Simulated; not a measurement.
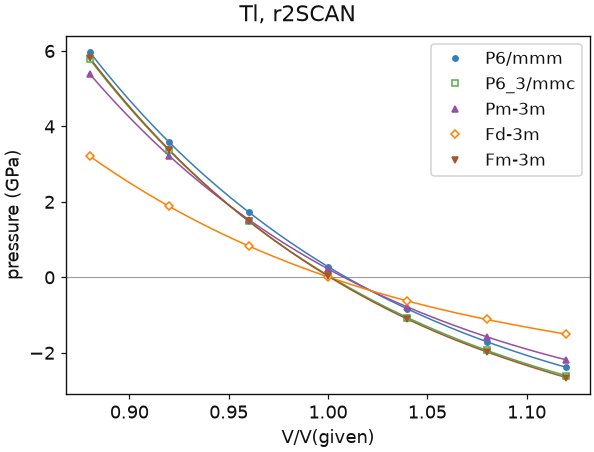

Plotted: pressure against V/V(given), with one curve for each structure, for Tl.

Calculation: plane-wave DFT, scalar-relativistic PAW made under PBE with cores redone for the functional, no dispersion; the given relaxed cell is scaled uniformly, energy at zero smearing counts from the unscaled cell, pressure at the given Fermi-Dirac smearing is positive in compression. Level: r2SCAN, no spin polarisation.

```csv
setting,value
wave cutoff,500 eV
smearing width,0.1 eV
```

Settings that differ: P6/mmm: k mesh 8×8×10; P6_3/mmc: k mesh 12×12×4; Pm-3m: k mesh 11×11×11; Fd-3m: k mesh 9×9×9; Fm-3m: k mesh 12×12×12; V(given) differs: P6/mmm 30.26 Å³/atom, P6_3/mmc 29.92 Å³/atom, Pm-3m 32.21 Å³/atom, Fd-3m 42.04 Å³/atom, Fm-3m 29.90 Å³/atom.

Give the values behind the plot as a table.

P6/mmm:
| V/V(given) | pressure (GPa) |
| --- | --- |
| 0.88 | 5.97 |
| 0.92 | 3.58 |
| 0.96 | 1.73 |
| 1.00 | 0.28 |
| 1.04 | −0.84 |
| 1.08 | −1.71 |
| 1.12 | −2.39 |

P6_3/mmc:
| V/V(given) | pressure (GPa) |
| --- | --- |
| 0.88 | 5.78 |
| 0.92 | 3.36 |
| 0.96 | 1.49 |
| 1.00 | 0.05 |
| 1.04 | −1.07 |
| 1.08 | −1.94 |
| 1.12 | −2.61 |

Pm-3m:
| V/V(given) | pressure (GPa) |
| --- | --- |
| 0.88 | 5.39 |
| 0.92 | 3.22 |
| 0.96 | 1.53 |
| 1.00 | 0.22 |
| 1.04 | −0.79 |
| 1.08 | −1.58 |
| 1.12 | −2.19 |

Fd-3m:
| V/V(given) | pressure (GPa) |
| --- | --- |
| 0.88 | 3.21 |
| 0.92 | 1.88 |
| 0.96 | 0.83 |
| 1.00 | 0.01 |
| 1.04 | −0.63 |
| 1.08 | −1.12 |
| 1.12 | −1.51 |

Fm-3m:
| V/V(given) | pressure (GPa) |
| --- | --- |
| 0.88 | 5.82 |
| 0.92 | 3.38 |
| 0.96 | 1.49 |
| 1.00 | 0.03 |
| 1.04 | −1.11 |
| 1.08 | −1.98 |
| 1.12 | −2.66 |

Time and hardware: 35 timed runs behind this (r2SCAN equation of state) needed 3.1 to 39 s of wall time each (median 11 s), on one thread of Intel Xeon Platinum 8259CL (Skylake/Cascade Lake). Launch command: `dft run input.yaml --threads 1 --pin off --max-ram 3584MiB --backend cpu --events-out ev --progress --plain --runs-dir out`. The hosts were shared, so the times are rough. The program was a development build.
